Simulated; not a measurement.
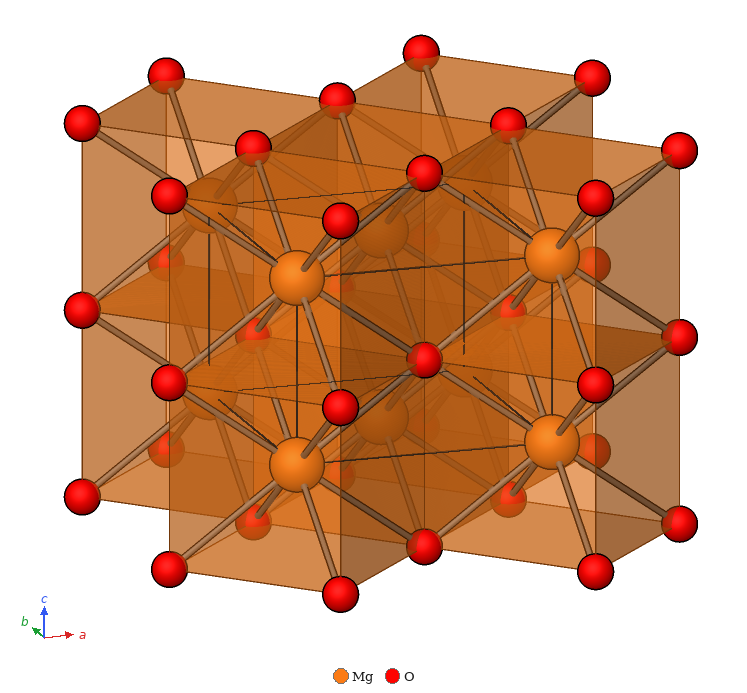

The figure gives a polyhedral picture of the atoms, viewed slightly off an axis. The edges of the conventional unit cell are marked. A few atoms beyond the faces are included.

MgO, space group Cmmm (No. 65), a = 3.628 Å, b = 3.792 Å, c = 2.623 Å, α = 90.00°, β = 90.00°, γ = 90.00°. The initial geometry was a structure type filled with these elements by a generator (whether the compound takes this form wasn't checked). The cell was then strained or its atoms displaced on purpose. An electronic-structure calculation with the program was run on it.

This one geometry was computed with an electronic-structure code (DFT, plane waves, PAW) at three levels of theory: PBE, r2SCAN and HSE06. It was relaxed with r2SCAN and then strained.

Question: Which level gives the highest pressure at this volume, and what does that say about its equilibrium volume?

Answer: Highest: PBE (6.5 GPa), which points to the largest equilibrium volume. Lowest, with the smallest volume: HSE06 (-0.5 GPa). Levels within 0.5 GPa of each other can't be told apart.

Question: How does the band gap change with the level of theory?

Answer: PBE: a gap of 2.66 eV, indirect; r2SCAN: a gap of 3.51 eV, indirect; HSE06: a gap of 4.21 eV, indirect.

Question: Collect the results in a table.

Answer:
| level | cutoff (eV) | k-mesh of the run's cell | gap (eV) | pressure (GPa) |
| --- | --- | --- | --- | --- |
| PBE | 420 | 10×10×10 | 2.66 | 6.5 |
| r2SCAN | 500 | 10×10×10 | 3.51 | 0.2 |
| HSE06 | 420 | 6×6×6 | 4.21 | -0.5 |

Gaps are taken on the k-mesh, the band path or extra points of each run.

Wall time of the runs with 2 atoms in the input: PBE single point, 0.54 s; r2SCAN single point, 1 s; HSE06 single point, 4.4 s. They ran on 4 threads (processor not recorded). Launch command: `dft run input.yaml --threads 4 --pin off --max-ram 3686MiB --backend cpu --events-out ev --progress --plain --runs-dir out`. This isn't a like-for-like benchmark. The program was a development build.
